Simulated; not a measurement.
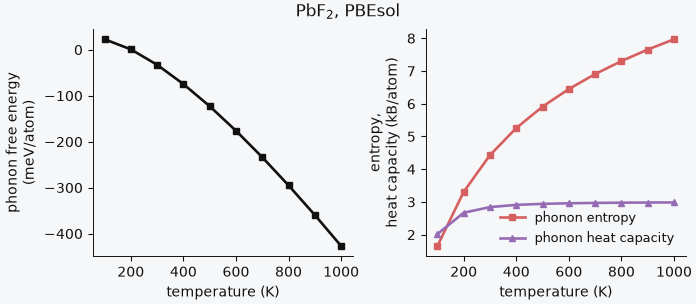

Caption: Phonon free energy, phonon entropy and phonon heat capacity against temperature for PbF₂, space group Fm-3m (No. 225) (cell built by us, not taken from a database).

The phonon free energy falls from 23 meV/atom at temperature 100 K to −427 meV/atom at 1000 K. The phonon entropy rises from 1.654 kB/atom at temperature 100 K to 7.969 kB/atom at 1000 K. The phonon heat capacity rises from 2.018 kB/atom at temperature 100 K to 2.985 kB/atom at 1000 K. The zero point phonon energy is 28.4 meV/atom.

Calculation: plane-wave density functional theory, PAW datasets, Gaussian smearing 0.05 eV: harmonic lattice thermodynamics at fixed volume from displacements in the supercell given; kB is Boltzmann's constant. Level: PBEsol, no spin polarisation.

```json
{"setting": "PAW set", "value": "soft_2"}
{"setting": "wave cutoff", "value": "420 eV"}
{"setting": "symmetry use", "value": "detected"}
{"setting": "k mesh of unit cell", "value": "8×8×8"}
{"setting": "supercell", "value": "(2, 2, 2)"}
```

Cell as given: a = 4.170 Å, b = 4.170 Å, c = 4.170 Å, α = 60.00°, β = 60.00°, γ = 60.00°; 3 atoms.

Input file:
```
crystal:
  lattice:
    - [0.0, 2.9489863356, 2.9489863356]
    - [2.9489863356, 0.0, 2.9489863356]
    - [2.9489863356, 2.9489863356, 0.0]
  atoms:
    - { symbol: Pb, position: [0.0, 0.0, 0.0] }
    - { symbol: F, position: [0.25, 0.25, 0.25] }
    - { symbol: F, position: [0.75, 0.75, 0.75] }
basis:
  ecutwfc: 420
  ecutrho_ratio: 4
kpoints:
  mp_grid: { grid: [8, 8, 8] }
hamiltonian:
  xc: pbesol
scf:
  occupations: { method: gaussian, width: 0.05 }
output: {}
phonons:
  method: fd
  supercell: [2, 2, 2]
  qpath:
    path:
      - [[0.0, 0.0, 0.0], [0.5, 0.0, 0.5], [0.625, 0.25, 0.625]]
      - [[0.375, 0.375, 0.75], [0.0, 0.0, 0.0], [0.5, 0.5, 0.5], [0.5, 0.25, 0.75], [0.5, 0.0, 0.5]]
    npoints: 6
  temperatures: { t_min: 0, t_max: 1000, t_step: 100 }
```

Command:
```bash
dft run input.yaml --threads 4 --pin off --max-ram 8192MiB --backend cpu --events-out ev --progress --plain --runs-dir out
```

The PBEsol phonon run behind this took 91 s of wall time on 4 threads of Arm Neoverse N1, with a peak memory of 1.8 GiB. The host was shared, and the program was a development build.
